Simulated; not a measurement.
# Sb chain started as a dimerised line: one chain at several levels of theory, part 2 of 4

Aim: how far do the period, the moment and the conductance of the Sb chain started as a dimerised line depend on the functional, the datasets and spin-orbit coupling, and at what cost?

DFT PBE, plane waves, PAW; relaxation of a chain's period (the session's first sound run).

So far. Step 2 (Relaxation of atoms and period, level PBE, cutoff 420 …): The cell's length comes to 5.415 Å with no moment. The two atoms stand evenly on a line, so the true period is half of it.

**3. The perfect wire, level PBE, cutoff 420 eV**

This step: DFT PBE, plane waves, PAW; channels and complex bands of a perfect chain.

At the relaxed period the Bloch states of the perfect chain are found at each energy: those that move forward count the open channels, and those that decay describe how a disturbance dies away inside the wire itself. An energy step of 0.035 eV is under the 0.039 eV that the program asks for its thermal average at 300 K.

input.yaml reads:

```yaml
crystal:
  lattice:
    - [7.5, 0.0, 0.0]
    - [0.0, 7.5, 0.0]
    - [0.0, 0.0, 5.4152509459]
  atoms:
    - { symbol: Sb, position: [0.5, 0.5, 0.974996272] }
    - { symbol: Sb, position: [0.5, 0.5, 0.475003728] }
kpoints:
  mp_grid: { grid: [1, 1, 15] }
  band_path: { path: ["Γ", Z], npoints: 60 }
scf:
  occupations: { method: fermi_dirac, width: 0.05 }
hamiltonian:
  xc: pbe
output:
  transmission:
    e_range: [-2, 2]
    de: 0.035
    kmesh: [1, 1]
    reduced_basis: true
    leads: [[0, 0]]
  dos: { projected: true, e_range: [-6, 4] }
  write_potential: true
  write_density: true
  volumetric_format: npy
  elf: true
```

Command:

```
$ dft run input.yaml --threads 4 --pin off --max-ram 8192MiB --backend cpu --events-out ev --progress --plain --runs-dir out
```

Numbers of over 12 decimals in the logs are rounded to 6 here.

Output:

```text
Warning: the atoms were moved onto the symmetric positions of the space group found under crystal.symmetry.tolerance 1.0e-5 (fractional; no operation is sought that the atoms, as they stand in a round, miss by more than twice it, and no atom is moved by as much as it), and the run uses the moved positions. Before a round's move an operation carried an atom to 4.04e-5 Å from where it should land, the largest such dist [...]
[...]
Crystal: 2 atoms, lattice volume = 304.608 Å³
Basis set: ecut = 420 eV, 5979 PW (Γ)
Bands: 19, of which v1, the nominal top of the filled ones, is band 15 counted from 1 (14 counted from 0)
Symmetry: 32 space group operations
[...]
k-points: 8 of 15
[...]
SCF iter   1: F=—  HF=-12966.648855 eV  |F-HF|=—  |Δ(HF+E_count)|=         —  Δρ=1.64e-3  dr2=1.57e-2  ethr=1.77e-3  ⟨swp⟩=6.4  Hψ=815  notcnv=0
[...]
SCF iter   7: F=-12966.643705 eV  HF=-12966.643705 eV  |F-HF|=4.46e-9  |Δ(HF+E_count)|=   1.51e-7  Δρ=1.75e-6  dr2=4.32e-9  ethr=3.33e-10  ⟨swp⟩=5.2  Hψ=517  notcnv=0
SCF 1 converged in 7 iterations: F = -12966.643705 eV  dr2 = 4.32e-9
[...]
NSCF: frozen V_eff on 61 k-points
transmission: 7 of 42 steps passed
transmission: 14 of 42 steps passed
[...]
transmission: 42 of 42 steps passed
WARN: The output density's exchange-correlation potential varies sharply where the density is thin. Do not read a vacuum level from v_tot or v_xc, or from such a field of the output density. On a cell that repeats whose density bears no net charge and no dipole along the vacuum's axis use v_es (v_loc + v_h of the components); under efield.dipole_correction with no amplitude use v_es + v_field, which holds any externa [...]
SCF converged after 7 iterations
Free energy (F): -12966.643705 eV
[...]
Internal energy: -12966.637427 eV  (E = F + TS)
E sigma→0 (E₀):  -12966.640566 eV
Entropy (-TS):   -0.006278 eV (-3.139 meV/atom)
Fermi energy:    -1.969169 eV
[...]
--- Band table (eV; the first three rows and the last of 8) ---
  k-point 0: bands = [... 11 lower, -7.4929, -6.0802, -3.6648, -3.6648, 0.1328, 0.1328, 1.3008, 2.7038]
  k-point 1: bands = [... 11 lower, -7.8005, -5.7191, -3.6402, -3.6402, 0.0354, 0.0354, 1.3228, 2.7261]
  k-point 2: bands = [... 11 lower, -8.3626, -4.9966, -3.5663, -3.5663, -0.2241, -0.2241, 1.3885, 2.7930]
  k-point 7: bands = [... 11 lower, -10.8587, -2.4959, -2.4959, -2.1566, -2.1566, -0.1745, 0.9132, 2.4407]
--- Transmission ---
  basis      : 497 plane waves across, 7 finite elements along
  points     : 1, standing for a mesh of 1 x 1
  filling    : by the input's occupations and mesh, since the crystals that have channels conduct as metals do. If one of these is a semiconductor, that mesh has misplaced its level
  energies   : 115 from -2.000000 to 1.990000 eV about the Fermi level, 0.035000 eV apart; the leads are filled to 0.000000 eV, and channels, transmission and decay are at -0.005000 eV
  crystal 0  : Sb2, at the sites [0, 0], period 5.4153 Å: whole cells are its period
    offset         : up to 0.0000 Å between an atom of the period and one for which it stands
    filled         : 29.1 meV under the level at which it is neutral
    channels       : 3.000000e0 a spin
    conductance    : 4.1323e14 S/m² at 300 K; may be off by some 0.0 % by where its bands' edges are placed, 0.0 % from the distance to neutral
```

Run time: 13 s. Hardware: 4 threads of Arm Neoverse V2, shared host; peak memory 0.56 GiB; 47 s of CPU time.

In the SCF lines HF is the Harris–Foulkes energy and dr2 the Hartree energy of the density residual, in eV; the loop may stop once dr2 is under the threshold and the program's other checks hold. Hψ counts applications of the Hamiltonian.

Numbers from this step:

* energy at zero smearing: -12966.6406 eV
* channels at the energy nearest the Fermi level, one spin: 3
* conductance of the lead as this run defines it: 3.000 G₀
* band gap: 0 eV

Open channels of the lead, one spin against energy, zero at the Fermi level:

```
energy (eV)  open channels of the lead, one spin
     -2.000                                    1
     -1.790                                    1
     -1.615                                    3
     -1.405                                    3
     -1.195                                    3
     -0.985                                    3
     -0.810                                    3
     -0.600                                    3
     -0.390                                    3
     -0.215                                    3
     -0.005                                    3
      0.205                                    3
      0.415                                    3
      0.590                                    3
      0.800                                    3
      1.010                                    3
      1.185                                    3
      1.395                                    3
      1.605                                    3
      1.815                                    3
```

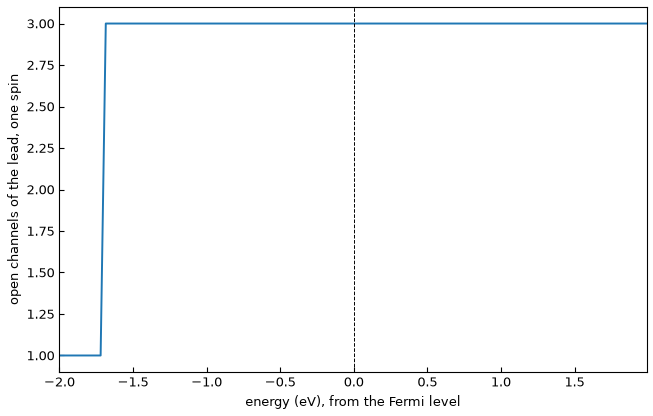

Open channels of the lead, one spin, plotted against energy.

The slowest values at each energy, most degenerate partners merged, listed up to 1.5 1/Å. Im kz of the slowest decaying states against energy, zero at the Fermi level:

```
energy (eV)  decay 1 (Å⁻¹)  decay 2 (Å⁻¹)  decay 3 (Å⁻¹)  decay 4 (Å⁻¹)
    -2.0000          0.270           1.19           1.34           1.46
    -1.7550          0.120           1.16           1.31           1.44
    -1.5100           1.14           1.29           1.42           1.42
    -1.2650           1.11           1.26           1.40           1.40
    -0.9850           1.07           1.23           1.37           1.37
    -0.7400           1.04           1.20           1.35           1.35
    -0.4950           1.01           1.18           1.32           1.33
    -0.2500          0.974           1.15           1.30           1.31
    -0.0050          0.940           1.12           1.27           1.29
     0.2400          0.904           1.09           1.24           1.26
     0.4850          0.867           1.06           1.22           1.24
     0.7650          0.822           1.02           1.19           1.21
     1.0100          0.781          0.991           1.16           1.19
     1.2550          0.737          0.957           1.13           1.16
     1.5000          0.691          0.922           1.10           1.13
     1.7450          0.642          0.886           1.07           1.11
```

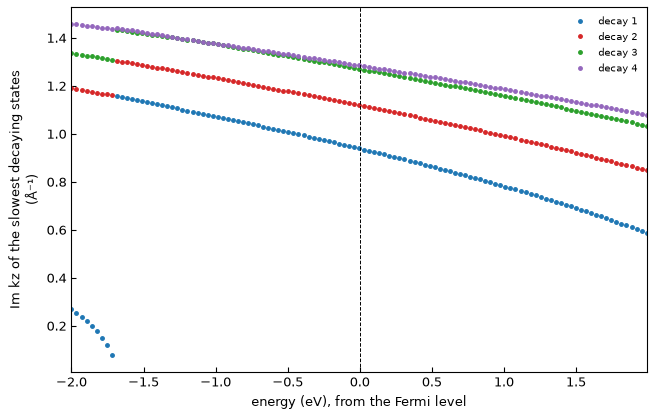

Im kz of the slowest decaying states against energy.

The electronic bands at the labelled points (eV, zero at the Fermi level):

```csv
point,band 12,band 13,band 14,band 15,band 16,band 17,band 18,band 19
Γ,-5.52,-4.11,-1.70,-1.70,2.10,2.10,3.27,4.67
Z,-9.07,-0.36,-0.36,-0.36,-0.36,2.34,2.34,4.56
```

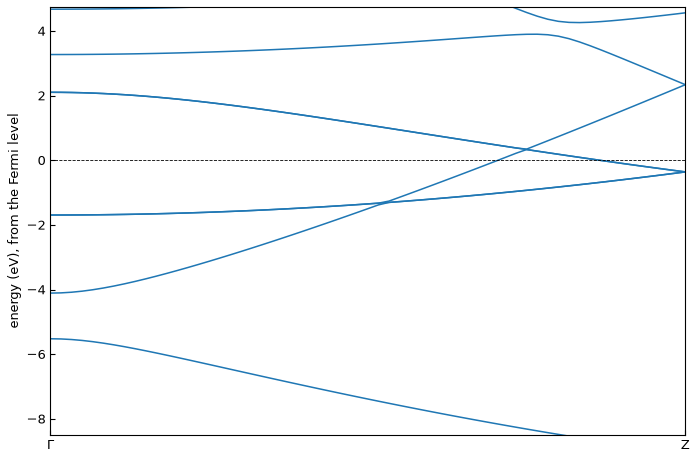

Electronic bands along the path.

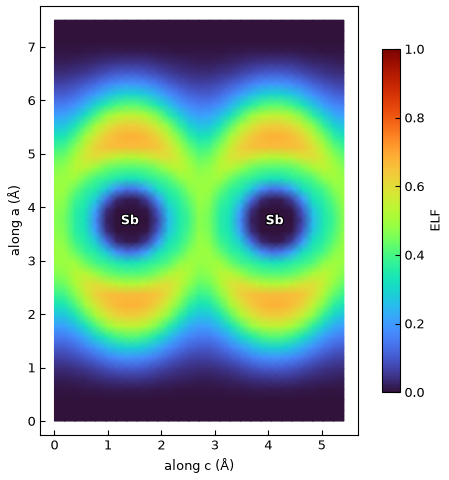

ELF in the ca plane at fractional y = 0.500, with atoms of Sb within 0.2 Å of it. It is the smooth field of the valence electrons, not physical close to the nuclei. The map starts off the cell's origin, so that atoms lie inside it.

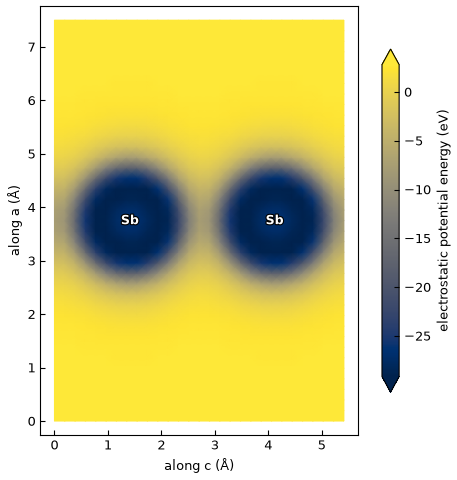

Electrostatic potential energy in the ca plane at fractional y = 0.500, with atoms of Sb within 0.2 Å of it. With pseudopotentials it is smooth inside the atoms' cores, unlike the true potential. The map starts off the cell's origin, so that atoms lie inside it.

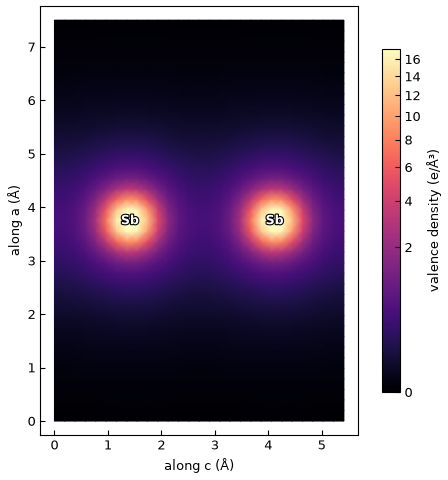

Valence density in the ca plane at fractional y = 0.500, with atoms of Sb within 0.2 Å of it. It is the smooth field of the valence electrons, not physical close to the nuclei. The map starts off the cell's origin, so that atoms lie inside it. The colour scale is stretched toward low values.

By hand: the program gives 4.1323 × 10^14 S/m² over the cell's cross-section of 56.25 Å² = 5.625 × 10^-19 m², so one cell conducts 2.324 × 10^-4 S. Divided by G0 = 2e²/h = 7.748 × 10^-5 S this is 3.00 G0, a resistance of 4.30 kΩ.

At the computed energy nearest the Fermi level there are 3 channels a spin, and the thermal average gives 3.00 G₀.

**4. The relaxed wire**

This step: DFT LDA, plane waves, PAW; relaxation of a chain's period.

The relaxation is repeated under another functional. LDA has no gradient terms and tends to overbind, so it marks the short end of the likely bond lengths.

input.yaml reads:

```yaml
crystal:
  lattice:
    - [7.5, 0.0, 0.0]
    - [0.0, 7.5, 0.0]
    - [0.0, 0.0, 5.282]
  atoms:
    - { symbol: Sb, position: [0.5, 0.5, 0.0], spin: 0.3 }
    - { symbol: Sb, position: [0.5, 0.5, 0.45], spin: 0.3 }
magnetization:
  spin_polarized: true
kpoints:
  mp_grid: { grid: [1, 1, 16] }
scf:
  occupations: { method: fermi_dirac, width: 0.05 }
hamiltonian:
  xc: lda
relax:
  cell: { fix: [a, b, alpha, beta, gamma] }
  max_steps: 60
```

Output:

```text
[...]
Crystal: 2 atoms, lattice volume = 297.113 Å³
Basis set: ecut = 420 eV, 5833 PW (Γ)
Bands: 20, of which v1, the nominal top of the filled ones, is band 15 counted from 1 (14 counted from 0)
Symmetry: 16 space group operations
[...]
k-points: 9 of 16
[...]
Starting moments: Σ|m| = 0.6 μB on 2 of 2 sites
[...]
0.000000       0.208001       0.000000
        0.000000       0.000000      -0.005957
  P = ⅓ Tr σ = 0.1367 GPa (1.367 kbar)
--- Relaxed structure (5 steps of the walk, 5 accepted, 1 SCFs on fresh bases) ---
[...]
cell:  # Å, volume = 299.4943 Å³
    - [7.5, 0.0, 0.0]
    - [0.0, 7.5, 0.0]
    - [0.0, 0.0, 5.324342]
  atoms:
    - { symbol: Sb, position: [0.5, 0.5, -0.025016] }
    - { symbol: Sb, position: [0.5, 0.5, 0.475016] }
[key lines of the parts left out:]
SCF converged after 5 iterations
Magnetization: 0.0000 μB (15.0000 up, 15.0000 down)
Free energy (F): -12668.684431 eV
Fermi energy:    -2.152652 eV
```

The job ended after 8.8 s (4 threads; peak memory 0.54 GiB).

Relaxation path:

```csv
step,energy less that of the first step (eV),largest force component (eV/Å),pressure (GPa),volume (Å³)
1,0.0000,3.6298,1.43,297.11
2,-0.3703,0.7529,0.51,296.61
3,-0.3803,0.0565,-0.32,305.05
4,-0.4034,0.1152,0.02,300.83
5,-0.4060,0.0012,0.14,299.49
6*,-0.4062,0.0012,0.14,299.49
```

Relaxation steps marked * repeat the geometry before them on a plane-wave basis chosen anew for their cell, so energy and pressure can jump there.

Forces are held to the 16 operations that the run works with; a distortion that breaks them can't arise in this run.

```
cell as run  before  after  change
      c (Å)   5.282  5.324  +0.8 %
```

The atoms that moved most (Å, along periodic axes as changes of fractional coordinates times the final cell, across vacuum about the mean position):

```
atom     dx     dy      dz  length
 Sb1  0.000  0.000  -0.133   0.133
 Sb2  0.000  0.000   0.133   0.133
```

Final coordinates:

```xyz
2
Lattice="7.5000 0.0000 0.0000 0.0000 7.5000 0.0000 0.0000 0.0000 5.3243" Properties=species:S:1:pos:R:3
Sb    3.7500    3.7500   -0.1332
Sb    3.7500    3.7500    2.5291
```

The cell's length comes to 5.324 Å, -1.7 % against the first run, with no moment. The two atoms stand evenly on a line, so the true period is half of it.

**5. Bands of the perfect wire, level LDA, cutoff 420 eV**

This step: DFT LDA, plane waves, PAW; channels and complex bands of a perfect chain.

The channels are counted again under LDA, at the period that it gave.

input.yaml reads:

```yaml
crystal:
  lattice:
    - [7.5, 0.0, 0.0]
    - [0.0, 7.5, 0.0]
    - [0.0, 0.0, 5.3243424854]
  atoms:
    - { symbol: Sb, position: [0.5, 0.5, 0.974984405] }
    - { symbol: Sb, position: [0.5, 0.5, 0.475015595] }
kpoints:
  mp_grid: { grid: [1, 1, 16] }
  band_path: { path: ["Γ", Z], npoints: 60 }
scf:
  occupations: { method: fermi_dirac, width: 0.05 }
hamiltonian:
  xc: lda
output:
  transmission:
    e_range: [-2, 2]
    de: 0.035
    kmesh: [1, 1]
    reduced_basis: true
    leads: [[0, 0]]
  dos: { projected: true, e_range: [-6, 4] }
```

Output:

```text
[...]
Crystal: 2 atoms, lattice volume = 299.494 Å³
Basis set: ecut = 420 eV, 5913 PW (Γ)
Bands: 19, of which v1, the nominal top of the filled ones, is band 15 counted from 1 (14 counted from 0)
Symmetry: 16 space group operations
[...]
k-points: 9 of 16
[...]
k-point 8: bands = [... 11 lower, -11.4475, -2.5570, -2.5570, -2.5563, -2.5563, 0.3553, 0.3568, 2.5909]
--- Transmission ---
  basis      : 497 plane waves across, 7 finite elements along
  points     : 1, standing for a mesh of 1 x 1
[...]
crystal 0  : Sb2, at the sites [0, 0], period 5.3243 Å: whole cells are its period
[...]
filled         : 22.5 meV under the level at which it is neutral
    channels       : 3.000000e0 a spin
[...]
[key lines of the parts left out:]
SCF converged after 6 iterations
Free energy (F): -12668.684431 eV
Fermi energy:    -2.152652 eV
```

Wall time 13 s (4 threads); peak memory 0.57 GiB.

The open channels of the lead, one spin by energy, zero at the Fermi level:

```
energy (eV)  open channels of the lead, one spin
     -2.000                                    1
     -1.790                                    3
     -1.615                                    3
     -1.405                                    3
     -1.195                                    3
     -0.985                                    3
     -0.810                                    3
     -0.600                                    3
     -0.390                                    3
     -0.215                                    3
     -0.005                                    3
      0.205                                    3
      0.415                                    3
      0.590                                    3
      0.800                                    3
      1.010                                    3
      1.185                                    3
      1.395                                    3
      1.605                                    3
      1.815                                    3
```

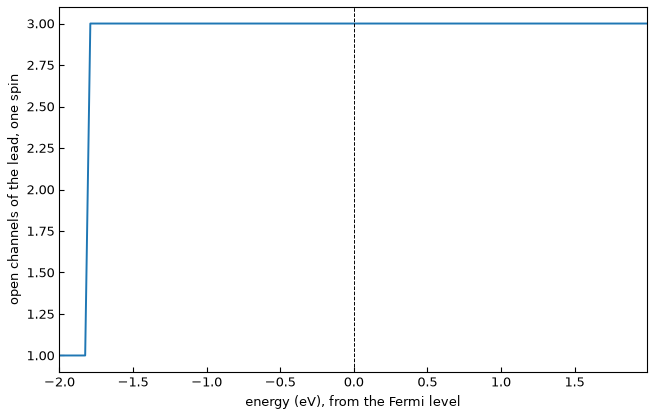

Open channels of the lead, one spin, plotted against energy.

At the computed energy nearest the Fermi level there are 3 channels a spin, and the thermal average gives 3.00 G₀.

**6. The relaxed wire, cutoff 500 eV**

This step: DFT r2SCAN, plane waves, PAW; relaxation of a chain's period.

The relaxation is repeated under another functional. r2SCAN also reads the kinetic-energy density; it often gives larger moments and wider gaps than PBE, at a higher cost. Against the first PBE run of this kind, the cutoff is 500 eV against 420.

input.yaml reads:

```yaml
crystal:
  lattice:
    - [7.5, 0.0, 0.0]
    - [0.0, 7.5, 0.0]
    - [0.0, 0.0, 5.282]
  atoms:
    - { symbol: Sb, position: [0.5, 0.5, 0.0], spin: 0.3 }
    - { symbol: Sb, position: [0.5, 0.5, 0.45], spin: 0.3 }
magnetization:
  spin_polarized: true
kpoints:
  mp_grid: { grid: [1, 1, 16] }
scf:
  occupations: { method: fermi_dirac, width: 0.05 }
hamiltonian:
  xc: r2scan
relax:
  cell: { fix: [a, b, alpha, beta, gamma] }
  max_steps: 60
```

Output:

```text
[...]
Crystal: 2 atoms, lattice volume = 297.113 Å³
Basis set: ecut = 500 eV, 7499 PW (Γ), exchange–correlation on 240×240×160 points (64 copies of the dense FFT grid, shifted against one another)
Bands: 20, of which v1, the nominal top of the filled ones, is band 15 counted from 1 (14 counted from 0)
Symmetry: 16 space group operations
[...]
0.000000       0.190843       0.000000
        0.000000       0.000000       0.010371
  P = ⅓ Tr σ = 0.1307 GPa (1.307 kbar)
--- Relaxed structure (4 steps of the walk, 4 accepted, 1 SCFs on fresh bases) ---
[...]
cell:  # Å, volume = 302.6442 Å³
    - [7.5, 0.0, 0.0]
    - [0.0, 7.5, 0.0]
    - [0.0, 0.0, 5.380342]
  atoms:
    - { symbol: Sb, position: [0.5, 0.5, -0.024995] }
    - { symbol: Sb, position: [0.5, 0.5, 0.474995] }
[key lines of the parts left out:]
SCF converged after 5 iterations
Magnetization: 0.0000 μB (15.0000 up, 15.0000 down)
Free energy (F): -12995.663939 eV
Fermi energy:    -2.137051 eV
```

Elapsed: 33 s, on 4 threads; peak memory 1.2 GiB; 2.1 min of CPU time.

Relaxation path:

| step | energy less that of the first step (eV) | largest force component (eV/Å) | pressure (GPa) | volume (Å³) |
| --- | --- | --- | --- | --- |
| 1 | 0.0000 | 3.8758 | 1.75 | 297.11 |
| 2 | -0.4380 | 0.3767 | 0.17 | 302.74 |
| 3 | -0.4466 | 0.1450 | 0.06 | 303.53 |
| 4 | -0.4491 | 0.0003 | 0.13 | 302.64 |
| 5* | -0.4492 | 0.0003 | 0.13 | 302.64 |

Relaxation steps marked * repeat the geometry before them on a plane-wave basis chosen anew for their cell, so energy and pressure can jump there.

Forces are held to the 16 operations that the run works with; a distortion that breaks them can't arise in this run.

```
cell as run  before  after  change
      c (Å)   5.282  5.380  +1.9 %
```

The atoms that moved most (Å, along periodic axes as changes of fractional coordinates times the final cell, across vacuum about the mean position):

```csv
atom,dx,dy,dz,length
Sb1,0.000,0.000,-0.134,0.134
Sb2,0.000,0.000,0.134,0.134
```

Final coordinates:

```xyz
2
Lattice="7.5000 0.0000 0.0000 0.0000 7.5000 0.0000 0.0000 0.0000 5.3803" Properties=species:S:1:pos:R:3
Sb    3.7500    3.7500   -0.1345
Sb    3.7500    3.7500    2.5556
```

The cell's length comes to 5.380 Å, -0.6 % against the first run, with no moment. The two atoms stand evenly on a line, so the true period is half of it.

**7. The perfect wire, level r2SCAN, cutoff 500 eV**

This step: DFT r2SCAN, plane waves, PAW; channels and complex bands of a perfect chain.

The channels are counted again under r2SCAN, at the period that it gave. Its window is narrower, to save time.

input.yaml reads:

```yaml
crystal:
  lattice:
    - [7.5, 0.0, 0.0]
    - [0.0, 7.5, 0.0]
    - [0.0, 0.0, 5.3803421829]
  atoms:
    - { symbol: Sb, position: [0.5, 0.5, 0.975004989] }
    - { symbol: Sb, position: [0.5, 0.5, 0.474995011] }
kpoints:
  mp_grid: { grid: [1, 1, 15] }
  band_path: { path: ["Γ", Z], npoints: 60 }
scf:
  occupations: { method: fermi_dirac, width: 0.05 }
hamiltonian:
  xc: r2scan
output:
  transmission:
    e_range: [-0.7, 0.7]
    de: 0.035
    kmesh: [1, 1]
    reduced_basis: true
    leads: [[0, 0]]
  dos: { projected: true, e_range: [-6, 4] }
```

Output:

```text
[...]
Crystal: 2 atoms, lattice volume = 302.644 Å³
Basis set: ecut = 500 eV, 7723 PW (Γ), exchange–correlation on 240×240×160 points (64 copies of the dense FFT grid, shifted against one another)
Bands: 19, of which v1, the nominal top of the filled ones, is band 15 counted from 1 (14 counted from 0)
Symmetry: 32 space group operations
[...]
k-points: 8 of 15
[...]
k-point 7: bands = [... 11 lower, -11.3926, -2.7092, -2.7092, -2.3370, -2.3370, -0.0091, 1.1503, 3.0565]
--- Transmission ---
  basis      : 593 plane waves across, 8 finite elements along
  points     : 1, standing for a mesh of 1 x 1
[...]
crystal 0  : Sb2, at the sites [0, 0], period 5.3803 Å: whole cells are its period
[...]
filled         : 29.8 meV under the level at which it is neutral
    channels       : 3.000000e0 a spin
[...]
[key lines of the parts left out:]
SCF converged after 6 iterations
Free energy (F): -12995.653807 eV
Fermi energy:    -2.097551 eV
```

The job ended after 16 s (4 threads; peak memory 0.98 GiB; 58 s of CPU time).

The open channels of the lead, one spin stays at 3 for energy from -0.7 to 0.7 eV.

At the computed energy nearest the Fermi level there are 3 channels a spin, and the thermal average gives 3.00 G₀.

(Continued in part 3 of 4.)

[Logs are printed without paths, hosts, clocks, repeated set-up lines and the standing remarks that a program may print on its own settings, such as how far it seeks lower states.]

[Hosts, paths, dates, database ids (printed as entryN), source tags and the programs' standing remarks are cut or masked in the printed files.]
